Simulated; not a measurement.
System: Li$_{2}$HN.

Input file:

```
crystal:
  lattice:
    - [7.839227, 0.0, 0.0]
    - [0.0, 3.600492, 0.0]
    - [0.0, 0.0, 4.917451]
  atoms:
    - { symbol: Li, position: [0.601323567, 0.25, 0.0387213536] }
    - { symbol: Li, position: [0.101323567, 0.25, 0.4612786464] }
    - { symbol: Li, position: [0.398676433, 0.75, 0.9612786464] }
    - { symbol: Li, position: [0.898676433, 0.75, 0.5387213536] }
    - { symbol: Li, position: [0.7034033098, 0.25, 0.5931213246] }
    - { symbol: Li, position: [0.2034033098, 0.25, 0.9068786754] }
    - { symbol: Li, position: [0.2965966902, 0.75, 0.4068786754] }
    - { symbol: Li, position: [0.7965966902, 0.75, 0.0931213246] }
    - { symbol: H, position: [0.9211948654, 0.25, 0.1098699494] }
    - { symbol: H, position: [0.4211948654, 0.25, 0.3901300506] }
    - { symbol: H, position: [0.0788051346, 0.75, 0.8901300506] }
    - { symbol: H, position: [0.5788051346, 0.75, 0.6098699494] }
    - { symbol: "N", position: [0.8515540938, 0.25, 0.2893815007] }
    - { symbol: "N", position: [0.3515540938, 0.25, 0.2106184993] }
    - { symbol: "N", position: [0.1484459062, 0.75, 0.7106184993] }
    - { symbol: "N", position: [0.6484459062, 0.75, 0.7893815007] }
kpoints:
  mp_grid: { grid: [4, 8, 6] }
scf:
  occupations: { method: fermi_dirac, width: 0.02 }
hamiltonian:
  xc: r2scan
  pseudopotentials: { kind: paw }
output:
  forces: true
  stress: true
  populations: true
  efg:
    quadrupole_moments_barn: { Li: -0.0401, H: 0.00285783, "N": 0.02044 }
    contact_densities: true
  write_density: true
  write_potential: true
  elf: true
  volumetric_format: npy
```

Launched as:

```sh
dft run input.yaml --threads 1 --pin off --max-ram 2560MiB --backend cpu --events-out ev --progress --plain --runs-dir out
```

Below, planes, directions and counts refer to the conventional cell (a = 7.84 Å, b = 3.60 Å, c = 4.92 Å, α = 90.00°, β = 90.00°, γ = 90.00°).

Space group Pnma; a structure from a database of computed crystals, not necessarily the ambient phase; computed pressure about −2 GPa in this cell.

The calculation used DFT, r2SCAN, plane-wave PAW, default files, scalar-relativistic.

Q: What will maps of the valence pseudo-density and electron localisation function show?

A: N–H (1.04 Å): ρ is about 2.5 e/Å³ halfway; the ELF climbs to about 1 towards the hydrogen, as it does in any bond to H (a covalent bond by its length).
Li–N (1.89 Å): ρ is about 0.42 e/Å³ halfway; the ELF peaks at about 0.80 in the valence shell of N, 0.6 Å from its nucleus, and falls to about 0.05 next to Li; a closed-shell, largely ionic contact.
Li–N (2.13 Å): ρ is about 0.31 e/Å³ halfway; the ELF peaks at about 0.85 in the valence shell of N, 0.7 Å from its nucleus, and falls to about 0 next to Li (an ionic contact with no shared pair).

Q: Does the calculation make it a metal, or give it a gap?

A: It is gapped, with a Kohn–Sham gap of 2.6 eV on the k-point mesh (the band edges may lie off the mesh, which would make the gap smaller).

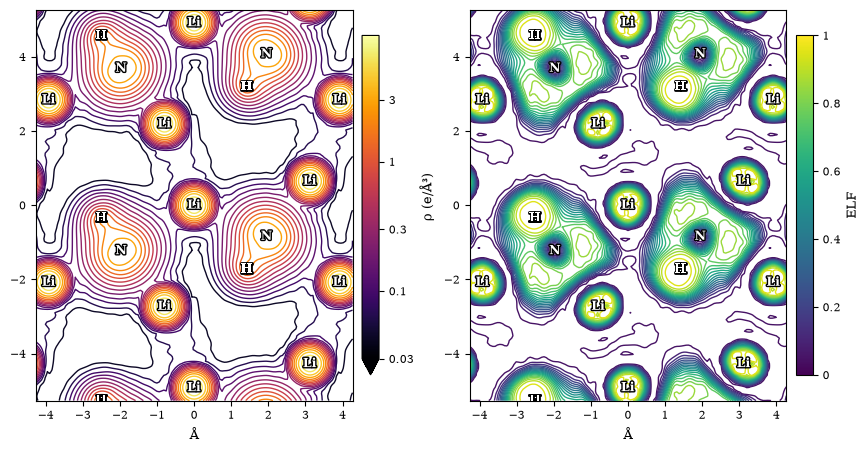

Computed valence pseudo-density and electron localisation function on the (010) plane of the conventional cell, in this order. 

The density is the valence pseudo-density of a PAW calculation; it isn't the true density close to the nuclei.

The run behind this (16 atoms in its input) needed 60 s of wall time on one thread of Arm Neoverse V2. The host was shared with other jobs. The program was a development build.
